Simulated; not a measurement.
# Single-point calculation, with input and output: LaSe

- system: LaSe (Fm-3m, 2 atoms in the cell)
- method: DFT, PBEsol, plane waves, PAW, no spin polarisation

The structure was built on a prototype by a generator; it need not be a known phase. Figures and captions count atoms from 1; the log counts them from 0 in places.

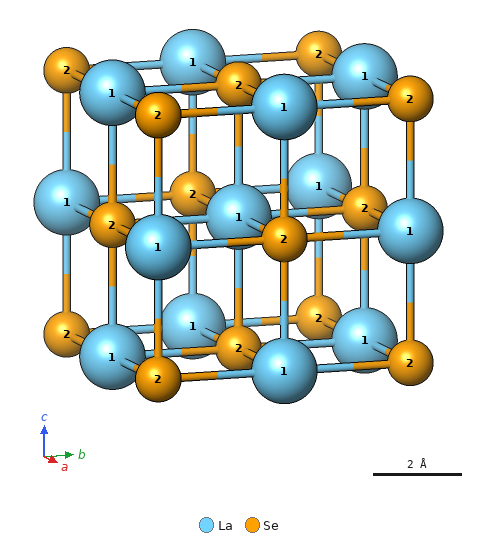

*The structure (ball-and-stick view of the cell 4 times as large as that of the calculation, set on its symmetry axes, seen slightly off an axis; atoms are numbered from 1 in the order of the input). An atom can appear more than once, as a periodic image.*

## Input file
```yaml
crystal:
  lattice:
    - [0.0, 3.0537762898, 3.0537762898]
    - [3.0537762898, 0.0, 3.0537762898]
    - [3.0537762898, 3.0537762898, 0.0]
  atoms:
    - { symbol: La, position: [0.5, 0.5, 0.5] }
    - { symbol: Se, position: [0.0, 0.0, 0.0] }
kpoints:
  mp_grid: { grid: [10, 10, 10] }
hamiltonian:
  xc: pbesol
scf:
  occupations: { method: gaussian, width: 0.05 }
output:
  forces: true
  eigenvalues: true
  stress: true
```

Command:
```bash
dft run input.yaml --threads 8 --pin off --max-ram 14336MiB --backend cpu --events-out ev --progress --plain --runs-dir out
```

## Output
```
Engine: dft, x86_64-unknown-linux-gnu
Pseudopotentials: kind: paw
Pseudopotential: La, paw, valence charge 11, recommended cutoff 420 eV (normal), La.paw
Pseudopotential: Se, paw, valence charge 16, recommended cutoff 420 eV (normal), Se.paw
Functional definition: PBEsol
  exchange = pbesol_x
  correlation = pbesol_c
Crystal: 2 atoms, lattice volume = 56.956 Å³
Basis set: ecut = 420 eV, 1139 PW (Γ), exchange–correlation on 60×60×60 points (8 copies of the dense FFT grid, shifted against one another)
Bands: 18, of which v1, the nominal top of the filled ones, is band 14 counted from 1 (13 counted from 0)
Symmetry: 48 space group operations
Space group: Fm-3m (ITA 225), of the structure as read, at distance tolerance 3.8e-5 Å
k-points: 47 of 1000
Non-local potential: La, projectors of the file, l = 0: 3, l = 1: 2, l = 2: 2, l = 3: 3
Non-local potential: Se, projectors of the file, l = 0: 2, l = 1: 2, l = 2: 3, l = 3: 1
PAW form: soft (Blöchl's): semilocal exchange-correlation on the pseudo side does not see the compensation charge
PAW frozen core: La, regenerated for the run's functional, and the local potential with it (the file was generated under x = pbe(κ = 0.804, μ = 0.2195149727645171), c = pbe(β = 0.06672455060314922))
PAW frozen core: Se, regenerated for the run's functional, and the local potential with it (the file was generated under x = pbe(κ = 0.804, μ = 0.2195149727645171), c = pbe(β = 0.06672455060314922))
PAW one-centre angular grid: La, 590 points (default); XC on 64 Gauss nodes
PAW one-centre angular grid: Se, 590 points (default); XC on 64 Gauss nodes
Initial density: superposition of atomic densities (neutral atoms: chi_scale 0, normalization atom), corrected by the library's trained network
Initial wavefunctions: pseudopotential atomic-orbital guess
Functional: x = pbesol(κ = 0.804, μ = 0.12345679012345678), c = pbesol(β = 0.046)
SCF iter   1: F=—  HF=-11589.515468 eV  |F-HF|=—  |Δ(HF+E_count)|=         —  Δρ=2.38e-3  dr2=4.85e-3  ethr=1.77e-3  ⟨swp⟩=4.0  Hψ=3370  notcnv=0
preconditioner: auto → none  [insulator: Δε(μ)=0.064 eV  Ē_g=11.500 eV  σ=0.050 eV  W_gap=0.52  n_scr=14 (ndim 8)  ℏωp=19.1 eV  f_vac=0.000  D(μ)=0.82/eV (n_scr^D=0)  ε∞_Penn≈3.7]
SCF iter   2: F=—  HF=-11589.513142 eV  |F-HF|=—  |Δ(HF+E_count)|=   2.33e-3  Δρ=8.78e-4  dr2=2.62e-4  ethr=1.80e-5  ⟨swp⟩=2.6  Hψ=1944  notcnv=0  defer=15
SCF iter   3: F=—  HF=-11589.513155 eV  |F-HF|=—  |Δ(HF+E_count)|=   1.25e-5  Δρ=4.44e-4  dr2=7.77e-5  ethr=9.69e-7  ⟨swp⟩=2.8  Hψ=1460  notcnv=0  defer=15
SCF iter   4: F=—  HF=-11589.513158 eV  |F-HF|=—  |Δ(HF+E_count)|=   3.01e-6  Δρ=1.82e-4  dr2=1.12e-5  ethr=2.88e-7  ⟨swp⟩=2.0  Hψ=1047  notcnv=0  defer=15
iter 5 did not close the SCF: its close was put off for the readings that it lacked (scf_convergence_deferred on its scf_iter line)
SCF iter   5: F=-11589.513159 eV  HF=-11589.513159 eV  |F-HF|=2.50e-8  |Δ(HF+E_count)|=   1.41e-6  Δρ=1.41e-5  dr2=4.44e-8  ethr=4.14e-8  ⟨swp⟩=2.1  Hψ=1063  notcnv=0  defer=15
SCF iter   6: F=-11589.513159 eV  HF=-11589.513159 eV  |F-HF|=9.44e-10  |Δ(HF+E_count)|=   2.39e-8  Δρ=2.88e-6  dr2=2.44e-9  ethr=1.65e-10  ⟨swp⟩=4.0  Hψ=3369  notcnv=0
SCF 1 converged in 6 iterations: F = -11589.513159 eV  dr2 = 2.44e-9
  greatest PAW one-centre occupation: 1.000 electrons in one spin orbital (limit 2), on the Se atom at site 1 (counted from 0), in its partial waves of l = 2
SCF converged after 6 iterations
Free energy (F): -11589.513159 eV
Harris-Foulkes:  -11589.513159 eV  (|F-HF|=9.44e-10)
Internal energy: -11589.512154 eV  (E = F + TS)
E sigma→0 (E₀):  -11589.512656 eV
Entropy (-TS):   -0.001006 eV (-0.503 meV/atom)
Fermi energy:    11.745425 eV
--- Per-component energies (eV) ---
  E_band       = -389.310501
  E_kinetic    = 311.251669
  E_local      = -2843.841730  (includes V_loc(G=0)·N_el)
  E_nonlocal   = -494.682546
  E_hartree    = 1366.108473
  E_xc         = -242.271524
  E_vxc        = -246.194319  (∫ρ·V_xc dr)
  E_paw        = -7197.452248  (= ΣΔE_a)
  E_vpaw       = 151.939190  (= ΣTr[D̂ρ^β])
  E_aug_tail   = -0.000598  (compensation charges beyond the density's cutoff)
  E_ewald      = -2489.801610
  E_core_change = 1.177960  (= ΣΔE_core)
  E_smearing   = -0.001006  (= −TS)
  E_closure    = 0.000000  (closes the sum)
  Σ components = -11589.513159   (vs F -11589.513159, Δ=0.00e0)
--- Forces (eV/Å), atoms counted from 1 ---
  atom   1  La     0.00000000    -0.00000000    -0.00000000
  atom   2  Se    -0.00000000     0.00000000     0.00000000
  max |Σ_I F_I| component: 6.77e-30 eV/Å
--- Stress (GPa, compression-positive) ---
       -3.044557       0.000000       0.000000
        0.000000      -3.044557      -0.000000
        0.000000       0.000000      -3.044557
  P = ⅓ Tr σ = -3.0446 GPa (-30.446 kbar)
--- Band table (eV; the first three rows and the last of 47) ---
  k-point 0: bands = ["-36.7643", "-36.7643", "-36.7555", "-36.7555", "-36.7555", "-21.5463", "-5.1178", "-5.1178", "-5.1178", "-2.3554", "8.8156", "8.8156", "8.8156", "11.8435", "11.8435", "11.8435", "12.6391", "12.7179"]
  k-point 1: bands = ["-36.7643", "-36.7643", "-36.7555", "-36.7555", "-36.7555", "-21.5420", "-5.2317", "-5.1211", "-5.1211", "-2.2127", "8.4142", "8.6024", "8.6024", "11.8077", "11.9746", "11.9746", "12.9089", "12.9089"]
  k-point 2: bands = ["-36.7643", "-36.7643", "-36.7555", "-36.7555", "-36.7555", "-21.5307", "-5.4906", "-5.1297", "-5.1297", "-1.8756", "7.6178", "8.1531", "8.1531", "11.8286", "12.3101", "12.3101", "13.1331", "13.1331"]
  k-point 46: bands = ["-36.7644", "-36.7642", "-36.7555", "-36.7554", "-36.7554", "-21.4864", "-5.4980", "-5.4536", "-5.4090", "-1.8096", "7.3923", "7.9884", "8.1006", "11.6095", "12.6039", "13.1492", "13.1802", "13.2214"]
```

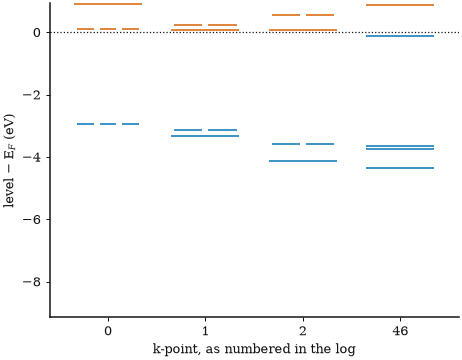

*Kohn–Sham levels near the Fermi level (dotted) at the few k-points that the log prints; levels within 0.02 eV of each other stand side by side.*

The system is metallic on the full mesh.

## Summary

| quantity | value |
| --- | --- |
| outcome | converged |
| space group (tolerance 0.01 Å) | Fm-3m (225) |
| electrons treated | 27 |
| free energy | −11589.5132 eV |
| Fermi energy | 11.745 eV |
| gap on the k-point mesh | none (metallic) |
| pressure | −3.04 GPa |
| largest force (length of the vector) | under 0.001 eV/Å |
| hardware | 8 threads of Intel Xeon (Sapphire Rapids), 32 GiB of memory available, shared host |
| wall time | 0.64 s (CPU time 2.9 s) |
| peak memory | 0.5 GiB |

## Notes

Settings chosen away from the usual ones: hamiltonian.xc set to pbesol (from pbe); basis.ecutwfc removed.
